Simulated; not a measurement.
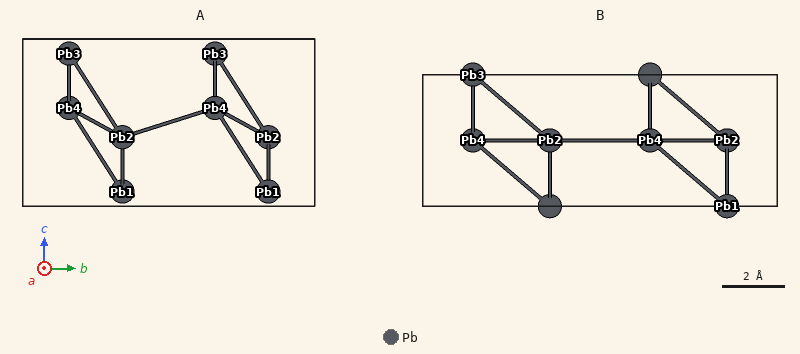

Two geometries of solid Pb (built on the alpha-gallium_64 type), drawn at one scale. One is the start of a relaxation, the other its converged end. A ball-and-stick model of the conventional cell (2 times the calculation's cell), seen along the a axis. Lengths and directions refer to the drawn axes.

Level of theory: DFT PBEsol, scalar-relativistic, plane waves, PAW. Set-up: plane-wave cutoff 420 eV; k-point mesh 10 × 10 × 8; occupations gaussian; smearing width 0.1 eV; no spin polarisation; cell and atoms relaxed; force threshold 0.01 eV/Å; at most 80 steps.

Which one is relaxed?

Answer. Structure B is the relaxed one. Case: alpha-gallium type (Cmce, No. 64). After 18 accepted moves (26 points after the start) the energy has fallen by 47.0 meV per atom. Largest force component: 0.076 eV/Å at the start, 0.0083 eV/Å at the end. The pressure goes from 0.27 to 0.00 GPa. The line search rejected the trial steps at points 7, 10, 15, 18, 19, 21 of the run, counted from 0. The SCF was repeated twice at an unchanged geometry on a basis and grid sized afresh for the cell, which shifted the energy by 4.2 meV per atom at most. The largest moves relative to the cell, 0.42 Å, are those of Pb1, Pb2, Pb3 and Pb4. Pb2 goes roughly along [0 1 3]. Cell: a 5.479 → 5.202 Å (−5.1 %), b 9.480 → 11.513 Å (+21.4 %), c 5.431 → 4.273 Å (−21.3 %). Volume −9.3 %. Among the contacts that change: Pb1–Pb2 4.578 → 3.366 Å, Pb1–Pb3 3.378 → 3.607 Å, Pb1–Pb2 (another image) 3.258 → 3.366 Å, Pb1–Pb3 (another image) 3.154 → 3.258 Å. The space group (tolerance 0.01 Å) goes from Cmce (No. 64) to Fmmm (No. 69).

Cost: the PBEsol cell relaxation behind this (4 atoms in its input) needed 20 min of wall time on one thread (processor not recorded). The program was a development build.
